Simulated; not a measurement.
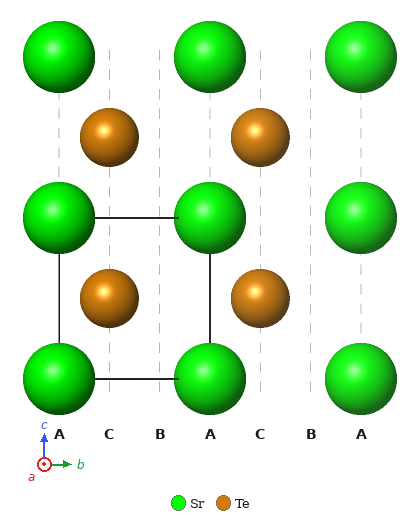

The picture looks along a close-packed row of the hexagonal mesh; c points upwards. The dashed lines mark the three columns A (0, 0), B (1/3, 2/3) and C (2/3, 1/3). The sequence starts with the first layer at or above the cell's origin.

SrTe: the geometry relaxed with the program, DFT PBEsol, scalar-relativistic, plane waves, PAW; the starting structure was generated, so it need not be a known form of this composition.

> Read off the stacking sequence over one period.

Sr(A) – Te(C) (two layers in 4.16 Å).

The PBEsol elastic-constant run behind this (2 atoms in its input) needed 84 s of wall time on 4 threads (processor not recorded). The program was a development build.
